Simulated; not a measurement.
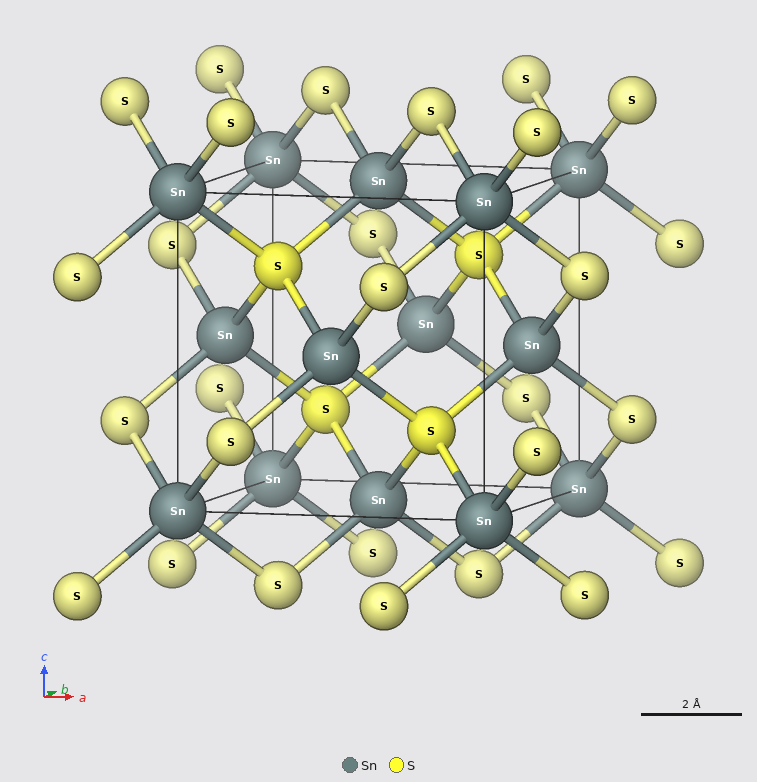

Figure 1. The structure (ball-and-stick view of the cell 4 times as large as that of the calculation, set on its symmetry axes, seen slightly off an axis; neighbours outside the cell are drawn fainter). An atom can appear more than once, as a periodic image. Near neighbours in the periodic cell (some may lie outside the picture): Sn has 4 S at 2.81 Å; S has 4 Sn at 2.81 Å.

**Wannier-function calculation of SnS**

SnS (2 atoms in the cell), computed with DFT, PBE, plane waves, PAW, no spin polarisation.

The structure was built on a prototype by a generator. The geometry comes from this level: r2SCAN. It belongs to a series of runs on one base structure; here: plain search.

### Input
```yaml
crystal:
  lattice:
    - [0.0, 3.2401255594, 3.2401255594]
    - [3.2401255594, 0.0, 3.2401255594]
    - [3.2401255594, 3.2401255594, 0.0]
  atoms:
    - { symbol: Sn, position: [0.0, 0.0, 0.0] }
    - { symbol: S, position: [0.25, 0.25, 0.25] }
kpoints:
  mp_grid: { grid: [6, 6, 6] }
  band_path:
    path:
      - [[0.0, 0.0, 0.0], [-0.5, -0.5, 2.170166950806e-33], [-0.375, -0.375, 0.25]]
      - [[-0.375, -2.696535542414e-18, 0.375], [0.0, 0.0, 0.0], [-1.133972417306e-17, -1.133972417306e-17, 0.5], [-0.5, -0.25, 0.25], [-0.5, -0.5, 2.170166950806e-33]]
    npoints: 10
hamiltonian:
  xc: pbe
scf:
  occupations: { method: fermi_dirac, width: 0.02 }
  n_extra_bands: 8
output:
  forces: false
  stress: false
  eigenvalues: true
  wannier:
    kmesh: [4, 4, 4]
    projections:
      - { species: S, l: s, shell: 3 }
      - { species: S, l: p, shell: 3 }
      - { species: Sn, l: s, shell: 5 }
      - { species: Sn, l: p, shell: 5 }
    minimise: true
    write_hr: true
    conv_tol: 1.0e-08
    max_iter: 1000
    disentanglement: { window: [-21.03, 21.22], frozen_window: [-3.03, 6.72] }
    stability_check: false
```

### File wannier.win
```
! dft wannier90 interface
! projections by site (counted from 0) and shell: 1 3S, 1 3P, 0 5S, 0 5P
! states of the run's bands (counted from 1): 6-27
num_bands = 22
num_wann  = 8
num_iter  = 2000
conv_tol = 1e-8
conv_window = 5
dis_win_min = -21.03
dis_win_max = 21.22
dis_froz_min = -3.03
dis_froz_max = 6.72
dis_num_iter = 10000
guiding_centres = true
write_hr = true

begin unit_cell_cart
Ang
                      0.0             3.2401255594             3.2401255594
             3.2401255594                      0.0             3.2401255594
             3.2401255594             3.2401255594                      0.0
end unit_cell_cart

begin atoms_frac
Sn                       0.0                      0.0                      0.0
S                       0.25                     0.25                     0.25
end atoms_frac

mp_grid = 4 4 4
```

Machine: 4 threads of Arm Neoverse N1, 98 GiB of memory available, shared host.

Run as:
```bash
dft run input.yaml --threads 4 --pin off --max-ram 3686MiB --backend cpu --events-out ev --progress --plain --runs-dir out
```

### What the program printed
```
scf.n_extra_bands = 8 over 10 filled bands (N_el = 20.0): the run solves 18 bands
Engine: dft, aarch64-unknown-linux-gnu
Pseudopotentials: kind: paw
Pseudopotential: Sn, paw, valence charge 14, recommended cutoff 420 eV (normal), Sn.paw
Pseudopotential: S, paw, valence charge 6, recommended cutoff 420 eV (normal), S.paw
Functional definition: PBE
  parameter kappa = 0.804
  parameter beta = 0.06672455060314922
  exchange = pbe_x(kappa = kappa, mu = beta*pi^2/3)
  correlation = pbe_c(beta = beta)
Crystal: 2 atoms, lattice volume = 68.032 Å³
Basis set: ecut = 420 eV, 1363 PW (Γ)
Bands: 18, of which v1, the nominal top of the filled ones, is band 10 counted from 1 (9 counted from 0)
Symmetry: 24 space group operations
Space group: F-43m (ITA 216), of the structure as read, at distance tolerance 4.1e-5 Å
k-points: 16 of 216 (time reversal used)
Non-local potential: Sn, projectors of the file, l = 0: 2, l = 1: 2, l = 2: 2, l = 3: 2
Non-local potential: S, projectors of the file, l = 0: 2, l = 1: 2, l = 2: 2
PAW form: soft (Blöchl's): semilocal exchange-correlation on the pseudo side does not see the compensation charge
PAW one-centre angular grid: Sn, 590 points (default); XC on 64 Gauss nodes
PAW one-centre angular grid: S, 110 points (default); XC on 64 Gauss nodes
Initial density: superposition of atomic densities (neutral atoms: chi_scale 0, normalization atom), corrected by the library's trained network
Initial wavefunctions: pseudopotential atomic-orbital guess
Functional: x = pbe(κ = 0.804, μ = 0.2195149727645171), c = pbe(β = 0.06672455060314922)
SCF iter   1: F=—  HF=-6926.625824 eV  |F-HF|=—  |Δ(HF+E_count)|=         —  Δρ=2.71e-3  dr2=1.21e-2  ethr=1.77e-3  ⟨swp⟩=7.0  Hψ=1741  notcnv=0
preconditioner: auto → none  [insulator: Δε(μ)=0.277 eV  Ē_g=11.730 eV  σ=0.020 eV  W_gap=1.00  n_scr=14 (ndim 8)  ℏωp=14.2 eV  f_vac=0.095  D(μ)=0.01/eV (n_scr^D=0)  ε∞_Penn≈2.5]
SCF iter   2: F=—  HF=-6926.624625 eV  |F-HF|=—  |Δ(HF+E_count)|=   1.20e-3  Δρ=1.68e-3  dr2=3.03e-3  ethr=6.07e-5  ⟨swp⟩=2.1  Hψ=584  notcnv=0  defer=43
SCF iter   3: F=—  HF=-6926.624280 eV  |F-HF|=—  |Δ(HF+E_count)|=   3.45e-4  Δρ=5.79e-4  dr2=3.47e-4  ethr=1.51e-5  ⟨swp⟩=2.0  Hψ=374  notcnv=0  defer=43
SCF iter   4: F=—  HF=-6926.624821 eV  |F-HF|=—  |Δ(HF+E_count)|=   5.41e-4  Δρ=2.81e-4  dr2=4.44e-5  ethr=1.73e-6  ⟨swp⟩=2.0  Hψ=488  notcnv=0  defer=43
SCF iter   5: F=—  HF=-6926.624809 eV  |F-HF|=—  |Δ(HF+E_count)|=   1.16e-5  Δρ=1.03e-4  dr2=4.20e-6  ethr=2.22e-7  ⟨swp⟩=2.0  Hψ=402  notcnv=0  defer=43
SCF iter   6: F=—  HF=-6926.624809 eV  |F-HF|=—  |Δ(HF+E_count)|=   1.10e-7  Δρ=4.98e-5  dr2=1.16e-6  ethr=2.10e-8  ⟨swp⟩=2.0  Hψ=403  notcnv=0  defer=43
SCF iter   7: F=—  HF=-6926.624809 eV  |F-HF|=—  |Δ(HF+E_count)|=   2.58e-7  Δρ=1.91e-5  dr2=1.69e-7  ethr=5.82e-9  ⟨swp⟩=2.4  Hψ=376  notcnv=0  defer=43
SCF iter   8: F=-6926.624809 eV  HF=-6926.624809 eV  |F-HF|=2.79e-9  |Δ(HF+E_count)|=   5.63e-8  Δρ=3.09e-6  dr2=4.26e-9  ethr=5.00e-10  ⟨swp⟩=6.8  Hψ=1037  notcnv=0
SCF 1 converged in 8 iterations: F = -6926.624809 eV  dr2 = 4.26e-9
  greatest PAW one-centre occupation: 0.992 electrons in one spin orbital (limit 2), on the Sn atom at site 0 (counted from 0), in its partial waves of l = 2
NSCF: frozen V_eff on 62 k-points
NSCF: frozen V_eff on 10 k-points
the Wannier pass solved 10 of the 64 points of its mesh, and has the states at the others by symmetry: states obtained by the crystal's operations at points that were solved too leave a residual of 1.34e-13 eV (read by the count's bands and the next), within 6.67e-6 eV
NSCF: frozen V_eff on 10 k-points
the Wannier pass solved 10 of the 64 points of its mesh, and has the states at the others by symmetry: states obtained by the crystal's operations at points that were solved too leave a residual of 3.18e-13 eV (read by the count's bands and the next), within 6.67e-6 eV
NSCF: frozen V_eff on 10 k-points
the Wannier pass solved 10 of the 64 points of its mesh, and has the states at the others by symmetry: states obtained by the crystal's operations at points that were solved too leave a residual of 2.86e-13 eV (read by the count's bands and the next), within 6.67e-6 eV
SCF converged after 8 iterations
Free energy (F): -6926.624809 eV
Harris-Foulkes:  -6926.624809 eV  (|F-HF|=2.79e-9)
Internal energy: -6926.624777 eV  (E = F + TS)
E sigma→0 (E₀):  -6926.624793 eV
Entropy (-TS):   -0.000032 eV (-0.016 meV/atom)
Fermi energy:    5.109556 eV
--- Per-component energies (eV) ---
  E_band       = -169.289502
  E_kinetic    = 290.082830
  E_local      = -1418.883845  (includes V_loc(G=0)·N_el)
  E_nonlocal   = -4.333069
  E_hartree    = 749.651106
  E_xc         = -479.824244
  E_vxc        = -182.934934  (∫ρ·V_xc dr)
  E_paw        = -4731.831667  (= ΣΔE_a)
  E_vpaw       = -352.523965  (= ΣTr[D̂ρ^β])
  E_aug_tail   = 0.000002  (compensation charges beyond the density's cutoff)
  E_ewald      = -1331.485890
  E_smearing   = -0.000032  (= −TS)
  E_closure    = -0.000000  (closes the sum)
  Σ components = -6926.624809   (vs F -6926.624809, Δ=0.00e0)
--- Band table (eV; the first three rows and the last of 16) ---
  k-point 0: bands = ["-16.5876", "-16.5876", "-16.5876", "-16.5732", "-16.5732", "-8.0285", "0.1490", "2.6309", "2.6309", "2.6309", "6.8892", "6.8892", "6.8892", "10.5706", "12.8069", "12.8069", "14.2371", "14.2371"]
  k-point 1: bands = ["-16.5886", "-16.5864", "-16.5864", "-16.5730", "-16.5730", "-7.9039", "-0.5393", "2.4904", "2.4904", "2.9785", "6.8557", "7.1387", "7.1387", "11.5273", "12.2021", "12.2021", "13.6816", "15.6975"]
  k-point 2: bands = ["-16.5906", "-16.5845", "-16.5845", "-16.5723", "-16.5723", "-7.6215", "-1.5826", "2.2494", "2.2494", "3.0961", "7.4934", "7.4934", "7.6057", "11.8975", "12.3607", "12.3607", "14.2081", "16.5466"]
  k-point 15: bands = ["-16.5956", "-16.5810", "-16.5780", "-16.5749", "-16.5707", "-7.2462", "-2.2843", "1.2250", "1.2853", "4.9714", "6.1764", "8.2430", "9.4827", "10.4923", "13.1504", "14.2635", "14.3260", "16.4989"]
Wannier search: line search 1 of at most 1000: gauge-dependent spread (as the search counts it) 5.3808505 Å², largest recent change 7.1e-1 Å² against conv_tol 1.0e-8 Å², 0 stops escaped
```

### Results in brief

- outcome: converged
- space group (tolerance 0.01 Å): F-43m (216)
- electrons treated: 20
- free energy: −6926.6248 eV
- total spread of the Wannier functions: 14.871 Å²
- Fermi energy: 5.110 eV
- band gap: 0.10 eV
- wall time: 5.9 s (CPU time 20 s)
- peak memory: 0.33 GiB

### Remarks

Settings chosen away from the usual ones: plain search. Warnings of the run: the eigensolver left some states unconverged.
